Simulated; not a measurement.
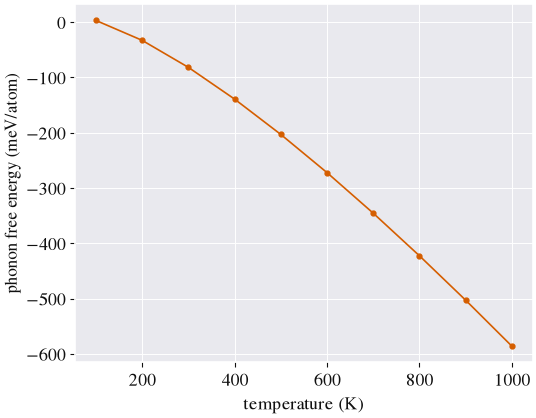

Plotted: phonon free energy against temperature for YAu, space group Pm-3m (No. 221) (cell built by us, not taken from a database).

Cell as given: a = 3.553 Å, b = 3.553 Å, c = 3.553 Å, α = 90.00°, β = 90.00°, γ = 90.00°; 2 atoms.

How it was computed, with an electronic-structure code: plane-wave density functional theory, PAW datasets, Gaussian smearing 0.15 eV: harmonic lattice thermodynamics at fixed volume from displacements in the supercell given. Level: PBEsol, no spin polarisation.

```
            setting      value
            PAW set     soft_2
        wave cutoff     420 eV
k mesh of unit cell   10×10×10
          supercell  (2, 2, 2)
```

**What does the phonon free energy do across the range?**

It falls from 3 meV/atom at temperature 100 K to −586 meV/atom at 1000 K.

**What does the calculation give for the zero point phonon energy?**

16 meV/atom.

Note: a metal or a gap under 0.1 eV, low and unstable modes depend on mesh and smearing.

The computed values:

| temperature (K) | phonon free energy (meV/atom) |
| --- | --- |
| 100 | 3 |
| 200 | −33 |
| 300 | −82 |
| 400 | −139 |
| 500 | −203 |
| 600 | −272 |
| 700 | −346 |
| 800 | −423 |
| 900 | −503 |
| 1000 | −586 |

Run time: the PBEsol phonon run behind this needed 41 s on 4 threads of Arm Neoverse V2, with a peak memory of 1.7 GiB. Launch command: `dft run input.yaml --threads 4 --pin off --max-ram 8192MiB --backend cpu --events-out ev --progress --plain --runs-dir out`. The host was shared, so the time is rough. The program was a development build.
